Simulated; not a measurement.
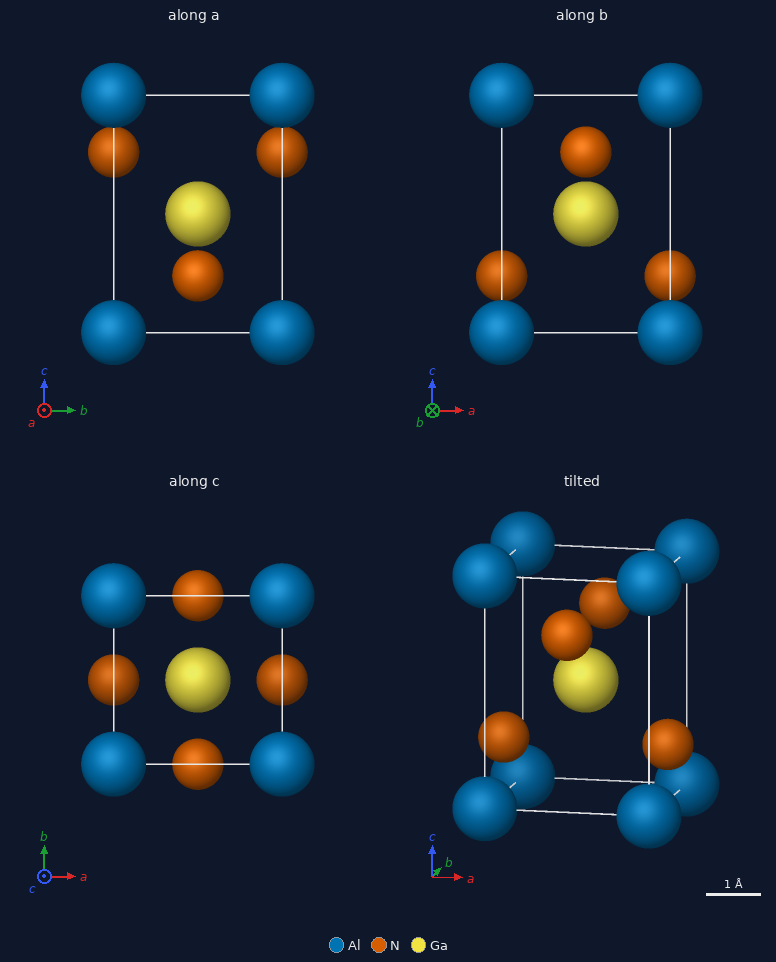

An orthographic spheres-only view of the structure, along the a axis, along the b axis, along the c axis and slightly off an axis. One conventional unit cell is framed, with atoms on its boundary repeated.

Lattice parameters: a = 3.138 Å, b = 3.138 Å, c = 4.423 Å, α = 90.00°, β = 90.00°, γ = 90.00°.

> Set out the cell and atoms as a table of Wyckoff sites, with free fractional coordinates to two decimals.

Space group P-4m2 (No. 115).
```tsv
atom	site	x	y	z
Al	1a	0.00	0.00	0.00
N	2g	0.00	0.50	0.24
Ga	1c	0.50	0.50	0.50
```

The initial geometry was a structure type filled with these elements by a generator (whether the compound takes this form wasn't checked). It is drawn as it came out of a relaxation with DFT, r2SCAN, plane waves, PAW.

The r2SCAN relaxation behind this (4 atoms in its input) took 19 s of wall time on 2 threads of Arm Neoverse V2. The host was shared, so the time is rough. The program was a development build.
